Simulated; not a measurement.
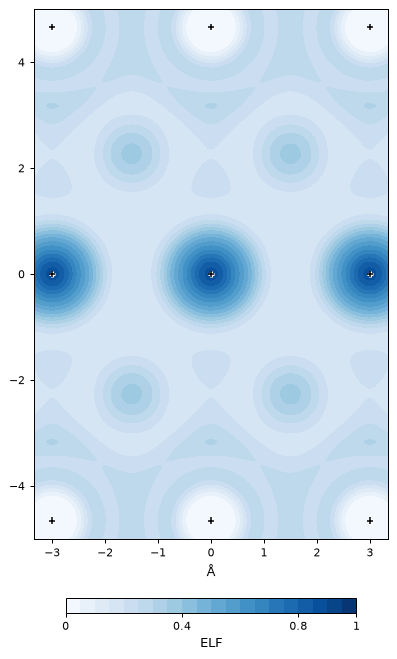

The ELF on a plane through atoms (crosses mark nuclei in the plane).

All numbers below come from an electronic-structure code, DFT PBEsol, scalar-relativistic, plane waves, PAW.

Candidates:
A. MoS₂, a = 3.19 Å, b = 3.19 Å, c = 30.06 Å, α = 90.00°, β = 90.00°, γ = 120.00°. Computed without spin polarisation.
B. InAg₃, a = 3.00 Å, b = 3.00 Å, c = 9.31 Å, α = 90.00°, β = 90.00°, γ = 120.00°. Space group P-6m2; a generated structure, not necessarily the stable one.

Which candidate gave the map?

Answer. Candidate B: InAg₃ on the (010) plane of the conventional cell, which holds Ag and In. In–In (3.00 Å): the ELF is about 0.30 at the midpoint: no shared electron pair shows on this line. Ag–Ag (3.00 Å): the ELF is about 0.15 at the midpoint: no localised pair shows between them.

Of two timed runs behind this (inputs of 3 to 4 atoms), the shorter needed 7.8 s of wall time and the longer 3.1 min, on 4 threads of Arm Neoverse N1 or Intel Xeon Platinum 8375C (Ice Lake). The hosts were shared, and the program was a development build.
